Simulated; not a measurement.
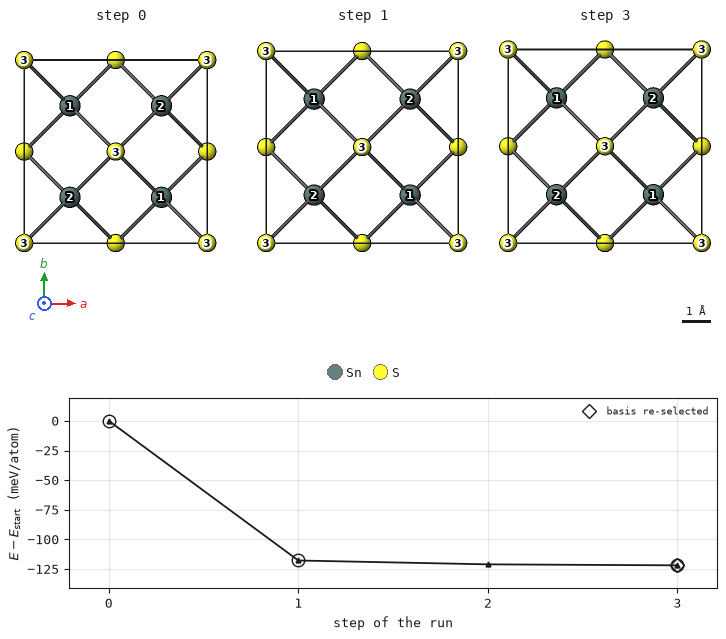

Frames of a relaxation of a crystal of Sn2S (built on the fluorite_225 type) (coarse preliminary run), marked on the history of the run. The picture is a ball-and-stick view of the conventional cell (4 times the calculation's cell), seen along the c axis. Lengths and directions refer to the drawn axes.

Case: anti-fluorite type (Fm-3m, No. 225).

These are results of an electronic-structure code, DFT PBE, scalar-relativistic, plane waves, PAW, not measurements.

Input
```yaml
crystal:
  lattice:
    - [0.0, 3.2858960473, 3.2858960473]
    - [3.2858960473, 0.0, 3.2858960473]
    - [3.2858960473, 3.2858960473, 0.0]
  atoms:
    - { symbol: Sn, position: [0.25, 0.25, 0.25] }
    - { symbol: Sn, position: [0.75, 0.75, 0.75] }
    - { symbol: S, position: [0.0, 0.0, 0.0] }
basis:
  ecutwfc: 420
kpoints:
  mp_grid: { grid: [4, 4, 4] }
hamiltonian:
  xc: pbe
scf:
  occupations: { method: gaussian, width: 0.1 }
  lower_state_search: "off"
output:
  forces: true
  stress: true
  eigenvalues: true
relax:
  adjacent_minimum: "off"
  f_tol: 0.04
  max_steps: 70
  cell: { stress_tol: 0.4 }
```

Run as
```bash
dft run input.yaml --threads 1 --pin off --max-ram 2560MiB --backend cpu --events-out ev --progress --plain --runs-dir out
```

**Describe the path.**

The energy falls by 122 meV per atom in 2 accepted moves (3 points after the start). All forces vanish by symmetry, so only the cell relaxes. The pressure goes from 9.88 to 0.20 GPa. At 1 point the geometry stayed and the basis and grid were re-selected for the new cell (energy shift of 0.8 meV per atom at most each time). No atom moves by more than 0.005 Å relative to the cell. The drawn cell changes as follows: a = b = c 6.572 → 6.950 Å (+5.8 %); the volume changes by +18.3 %. Among the contacts that change: Sn1–S3 2.846 → 3.010 Å. The space group stays Fm-3m (No. 225). The run took 6.6 s on 1 thread of Intel(R) Xeon(R) Platinum 8488C (Sapphire Rapids), with other jobs on the host, peak memory 0.38 GiB. Energy changes below include the shifts from bases selected anew. From step 0 to 1: volume +15.3 %, energy −118 meV per atom. From step 1 to 3: volume +2.6 %, energy −4.1 meV per atom.

```json
{"step": "0", "E − E(0), meV/atom": "0.00", "pressure, GPa": "9.88", "volume, Å³/atom": "23.652", "note": ""}
{"step": "1", "E − E(0), meV/atom": "-117.77", "pressure, GPa": "1.38", "volume, Å³/atom": "27.283", "note": ""}
{"step": "2", "E − E(0), meV/atom": "-121.03", "pressure, GPa": "0.21", "volume, Å³/atom": "27.981", "note": ""}
{"step": "3", "E − E(0), meV/atom": "-121.87", "pressure, GPa": "0.20", "volume, Å³/atom": "27.981", "note": "same geometry, new basis"}
```
